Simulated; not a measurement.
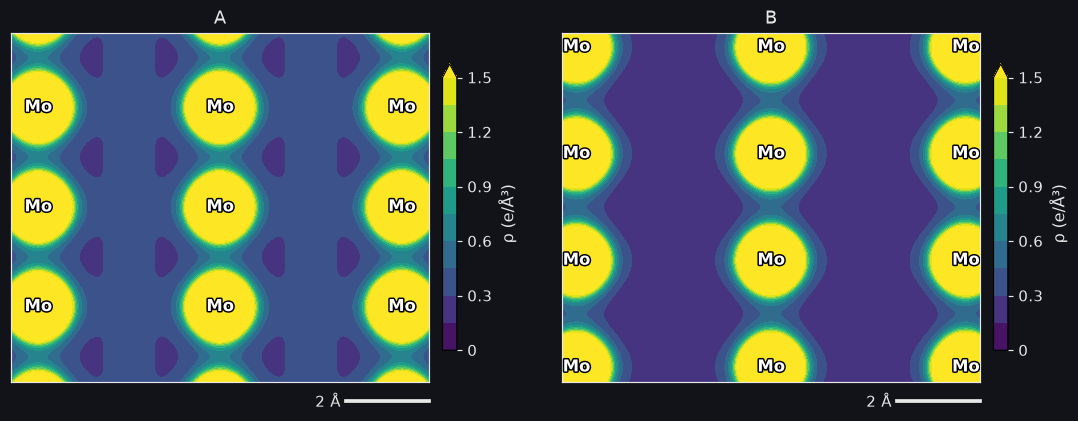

Mo. The valence electron density of two cells that differ in size, on the (100) plane of each (indices in the axes of the calculation cell), at one length scale and on one colour scale; one has 13.5 and the other 16.6 Å³ an atom.

Computed with an electronic-structure code, DFT, LDA (PW92), plane waves (420 eV) with PAW, scalar-relativistic.

The density is the valence pseudo-density of a PAW calculation; it isn't the true density close to the nuclei.

The larger cell:

```
CELL_PARAMETERS angstrom
4.71335 0.00000 0.00000
-2.35668 4.08188 0.00000
0.00000 0.00000 2.58406
ATOMIC_POSITIONS crystal
Mo 0.00000 0.00000 0.00000
Mo 0.33333 0.66667 0.50000
Mo 0.66667 0.33333 0.50000
```

The smaller cell: a = 4.402 Å, b = 4.402 Å, c = 2.414 Å, α = 90.00°, β = 90.00°, γ = 120.00°.

Question: Which panel shows the smaller cell, and what does the compression change?

Answer: Panel A is the smaller cell, by 19 % in volume. From the larger cell to the smaller, the shortest Mo–Mo contact goes from 2.58 to 2.41 Å, and the density at its midpoint from 0.49 to 0.65 e/Å³; the pressure goes from −18 to 45 GPa.

Time and hardware: of two timed runs behind this (inputs of 3 atoms), the shorter took 1.8 s of wall time and the longer 2.1 s, on 2 threads (processor not recorded). The program was a development build.
